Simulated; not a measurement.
System: CaCoO₃, space group Pm-3m (No. 221), 10 atoms in the cell.

```yaml
crystal:
  lattice:
    - [0.00000, 3.63899, 3.63899]
    - [3.63899, 0.00000, 3.63899]
    - [3.63899, 3.63899, 0.00000]
  atoms:
    - { symbol: Ca, position: [0.00000, 0.00000, 0.00000] }
    - { symbol: O, position: [0.00000, 0.00000, 0.50000] }
    - { symbol: O, position: [0.50000, 0.50000, 0.00000] }
    - { symbol: O, position: [0.50000, 0.00000, 0.00000] }
    - { symbol: O, position: [0.00000, 0.50000, 0.50000] }
    - { symbol: O, position: [0.50000, 0.00000, 0.50000] }
    - { symbol: O, position: [0.00000, 0.50000, 0.00000] }
    - { symbol: Ca, position: [0.50000, 0.50000, 0.50000] }
    - { symbol: Co, position: [0.25000, 0.25000, 0.25000] }
    - { symbol: Co, position: [0.75000, 0.75000, 0.75000] }
```

Method: DFT with PBEsol, PAW plane waves, Ueff = 5.23 eV on Co d, spin-polarised, 6×6×6 k mesh, 420 eV cutoff.

What Bader charges does it give?

The Bader charges are Co +1.58 e, Ca +1.56 e and O −1.05 e. Summed over the cell, Co gives up most (3.2 e) and O takes most (6.3 e). The largest moments sit on Co, up to 1.6 μB, all parallel; the cell's net moment is 3.1 μB.

The structure was built from a prototype or by substitution, so it need not be a known phase. The cell is at 15 GPa in this functional.

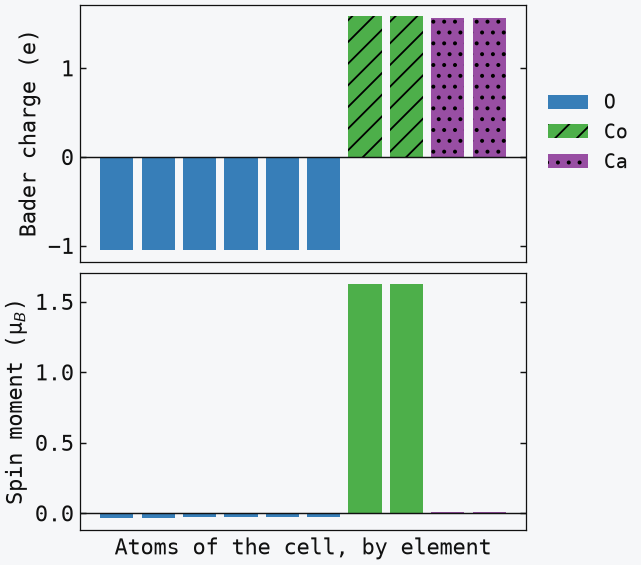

Bader charges of the atoms (positive: electrons lost), with their spin moments below.

The run behind this (10 atoms in its input) took 4.4 min (wall time) on 2 threads of Arm Neoverse V1, with a peak memory of 1.3 GiB. Command: `dft run input.yaml --threads 2 --pin off --max-ram 5120MiB --backend cpu --events-out ev --progress --plain --runs-dir out`. The host was shared with other jobs. The program was a development build.
